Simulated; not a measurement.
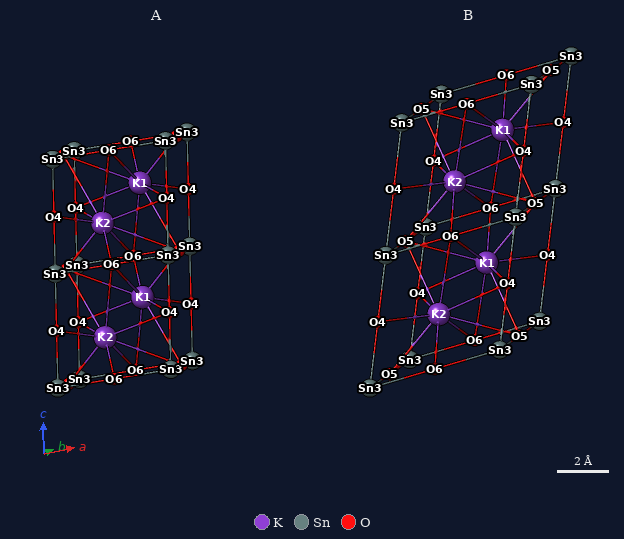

Two geometries of solid K$_{2}$SnO$_{3}$ (a generated structure, set up in R-3m) (coarse preliminary run), drawn at one scale. One is the start of a relaxation, the other its converged end. A ball-and-stick model of the cell of the calculation, repeated 1 × 1 × 2 with one cell outlined, seen slightly off an axis.

All numbers below come from DFT PBE, scalar-relativistic, plane waves, PAW. Set-up: plane-wave cutoff 420 eV; k-point mesh 6 × 6 × 6; occupations gaussian; smearing width 0.1 eV; no spin polarisation; cell and atoms relaxed; force threshold 0.04 eV/Å; at most 70 steps.

Which of the two is the end point?

Structure A is the relaxed one. The energy falls by 791 meV per atom in 8 accepted moves (10 points after the start). Largest force component: 0.12 eV/Å at the start, 0.0011 eV/Å at the end. Pressure: −7.97 GPa at the start and −0.19 GPa at the end. The line search rejected the trial step at point 7 of the run, counted from 0. The SCF was repeated once at an unchanged geometry on a basis and grid sized afresh for the cell, which shifted the energy by 1.9 meV per atom at most. The largest moves relative to the cell, 0.11 Å, are those of K1 and K2. K2 goes along [−1 −1 −1]. Sn and O stay in place. Cell: a = b = c 5.390 → 4.556 Å (−15.5 %), α 66.5° → 82.2°, β 66.5° → 82.2°, γ 66.5° → 82.2°. Volume −26.9 %. Near-neighbour distances that change, for instance: K1–Sn3 4.640 → 3.185 Å, K1–K2 3.239 → 2.524 Å, K1–O4 3.071 → 2.427 Å, Sn3–O4 2.695 → 2.278 Å. Among the angles between lasting bonds that change: O4–K2–O5 57.5° → 76.2°. The space group stays R-3m (No. 166).

Timing: the PBE cell relaxation behind this (6 atoms in its input) took 1.7 min (wall time) on one thread of Intel Xeon at 2.7 GHz, with a peak memory of 0.48 GiB. Command: `dft run input.yaml --threads 1 --pin off --max-ram 2560MiB --backend cpu --events-out ev --progress --plain --runs-dir out`. The host was shared with other jobs. The program was a development build.
